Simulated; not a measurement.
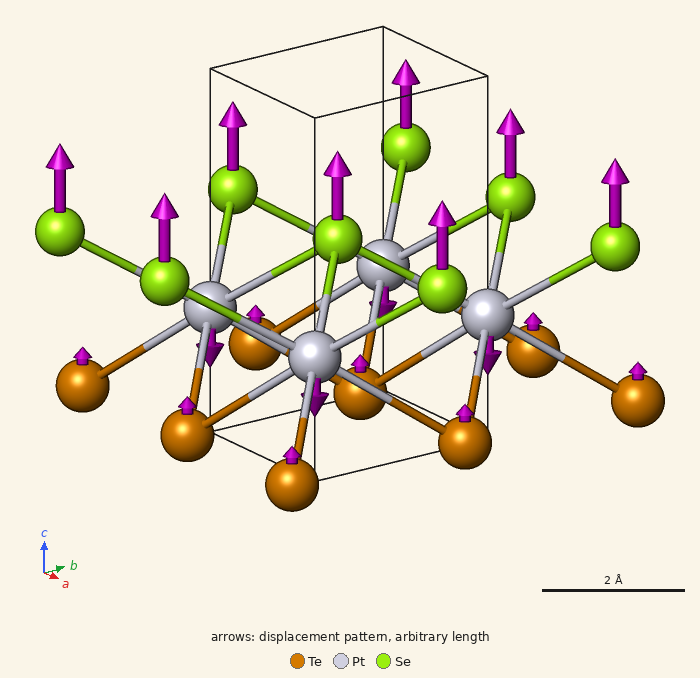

One vibrational mode of a crystal of TePtSe (a generated structure) at the zone centre. The purple arrows are the displacements of the atoms (eigenvector over the root of the mass), of arbitrary overall length and sign. The picture is a ball-and-stick view of the cell of the calculation, seen slightly off an axis.

Level of theory: DFT PBE, scalar-relativistic, plane waves, PAW. Settings: plane-wave cutoff 420 eV; k-point mesh 12 × 12 × 10; occupations fermi dirac; smearing width 0.15 eV; no spin polarisation.

The frequencies depend somewhat on the k-mesh and the smearing.

> What mode is this, and where does it lie in the spectrum?

This is the A₁ mode at 182 cm⁻¹, the highest optical level, infrared- and Raman-active by symmetry. The Se and Te sublattices move against the Pt sublattice, along c; the kinetic energy is shared as Se 52 %, Pt 42 %, Te 6 %. In this calculation the crystal has no gap, so free carriers would screen its infrared response.

The PBE phonon run behind this took 17 min of wall time on one thread of Intel Xeon 6975P-C (Granite Rapids), with a peak memory of 1.9 GiB. Command: `dft run input.yaml --threads 1 --pin off --max-ram 2560MiB --backend cpu --events-out ev --progress --plain --runs-dir out`. The host was shared, and the program was a development build.
